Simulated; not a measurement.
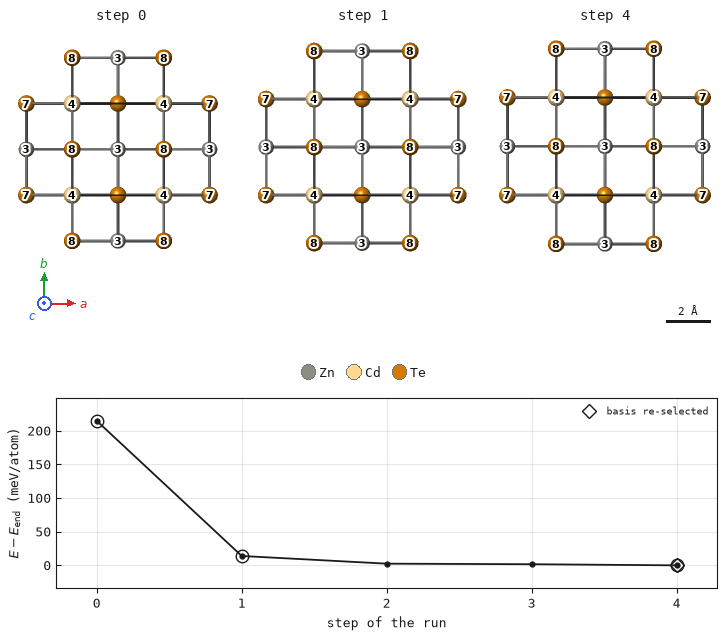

Frames of a relaxation of crystalline Zn3CdTe4 (a generated structure, set up in P-4m2) (coarse preliminary run), marked on the history of the run. Style: ball-and-stick. Shown: the cell of the calculation, along the c axis.

Theory: DFT PBE, scalar-relativistic, plane waves, PAW. Settings: plane-wave cutoff 420 eV; k-point mesh 4 × 4 × 2; occupations gaussian; smearing width 0.1 eV; no spin polarisation; cell and atoms relaxed; force threshold 0.04 eV/Å; at most 70 steps.

**What happens along the run?**

After 3 accepted moves (4 points after the start) the energy has fallen by 215 meV per atom. Largest force component: 1.9 eV/Å at the start, 0.0096 eV/Å at the end. Pressure: 12.84 GPa at the start and 0.08 GPa at the end. The SCF was repeated once at an unchanged geometry on a basis and grid sized afresh for the cell, which shifted the energy by 1.7 meV per atom at most. The largest moves relative to the cell, 0.19 Å, are those of Te atoms. Largest moves by element: Te 0.19 Å, Zn 0.12 Å. Cd stays in place. The volume changes by +20.6 %, with a = b 4.178 → 4.452 Å (+6.6 %), c 11.817 → 12.551 Å (+6.2 %). Some distances before and after: Cd–Te 2.558 → 2.836 Å, Te–Zn 2.558 → 2.691 Å. Among the angles between lasting bonds that change: Cd–Te–Cd 109.5° → 103.4°, Te–Cd–Te 109.5° → 103.4°, Te–Cd–Te 109.5° → 112.6°. The space group stays P-4m2 (No. 115). Energy changes below include the shifts from bases selected anew. From step 0 to 1: Te atoms move most (0.19 Å), volume +14.9 %, energy −201 meV per atom. From step 1 to 4: Zn atoms move most (0.05 Å), volume +4.9 %, energy −13.9 meV per atom.

Timing: the PBE cell relaxation behind this (8 atoms in its input) took 99 s of wall time on one thread of Intel Xeon Platinum 8259CL (Skylake/Cascade Lake), with a peak memory of 0.6 GiB. Launch command: `dft run input.yaml --threads 1 --pin off --max-ram 2560MiB --backend cpu --events-out ev --progress --plain --runs-dir out`. The host was shared, so the time is rough. The program was a development build.
